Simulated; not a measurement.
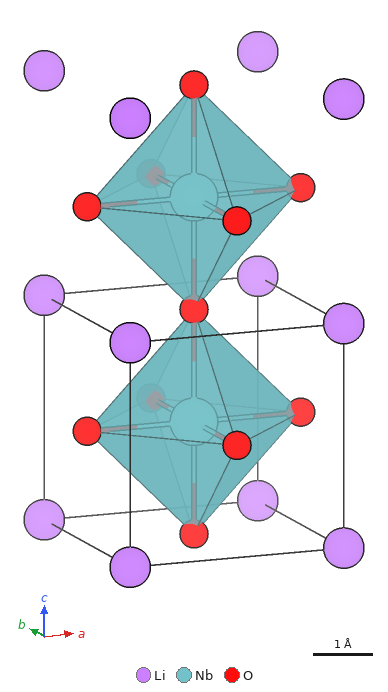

The starting point is crystalline LiNbO₃ (built on the cubic perovskite type) at its r2SCAN-relaxed geometry. The picture is a polyhedral view of the cell of the calculation, repeated 1 × 1 × 2 with one cell outlined, seen slightly off an axis.

All numbers below come from DFT, r2SCAN, plane waves, PAW. Set-up: plane-wave cutoff 500 eV; k-point mesh 6 × 6 × 6; occupations fixed; no spin polarisation.

Now this is done to it. The cell is strained by −1.5 % along a and none across it (volume −1.5 %). The atoms were relaxed with r2SCAN under that strain, and this is a single point on that geometry.

Input file:
```yaml
crystal:
  lattice:
    - [3.8741708272, 0.0, 0.0]
    - [0.0, 3.9331683525, 0.0]
    - [0.0, 0.0, 3.9331683525]
  atoms:
    - { symbol: Li, position: [0.0, 0.0, 0.0] }
    - { symbol: Nb, position: [0.5, 0.5, 0.5] }
    - { symbol: O, position: [0.5, 0.5, 0.0] }
    - { symbol: O, position: [0.5, 0.0, 0.5] }
    - { symbol: O, position: [0.0, 0.5, 0.5] }
kpoints:
  mp_grid: { grid: [6, 6, 6] }
  band_path:
    path: [[0.0, 0.0, 0.0], [0.0, 0.5, 0.0], [0.5, 0.5, 0.0], [0.5, 0.5, 0.5]]
    npoints: 1
hamiltonian:
  xc: r2scan
scf:
  occupations: { method: fixed }
  n_extra_bands: 5
output:
  forces: true
  stress: true
  eigenvalues: true
```

> What is the effect?

Some distances before and after: Nb–O 1.967 → 1.937 to 1.967 Å. The space group (tolerance 0.01 Å) goes from Pm-3m (No. 221) to P4/mmm (No. 123). Energy change: +4.0 meV per atom. Pressure: 0.0 GPa before, 3.2 GPa after. The principal stresses (compression positive) are 7.2 GPa along a and 1.2 GPa across it. All forces vanish by symmetry. The band gap goes from 2.13 to 2.15 eV.

The changed structure in the same view:

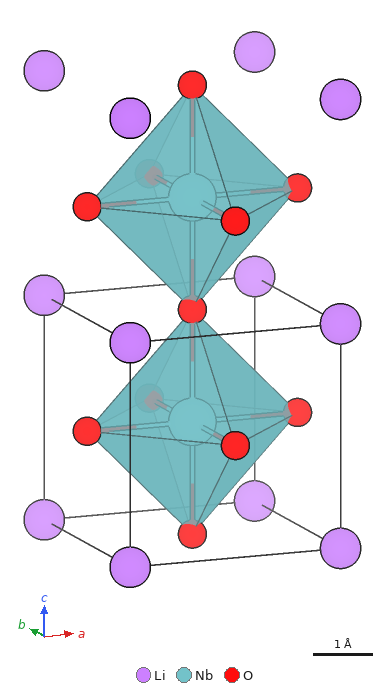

Of two timed runs behind this (r2SCAN single point; inputs of 5 atoms), the shorter took 2.9 s of wall time and the longer 5.1 s, on 2 threads (processor not recorded). The program was a development build.
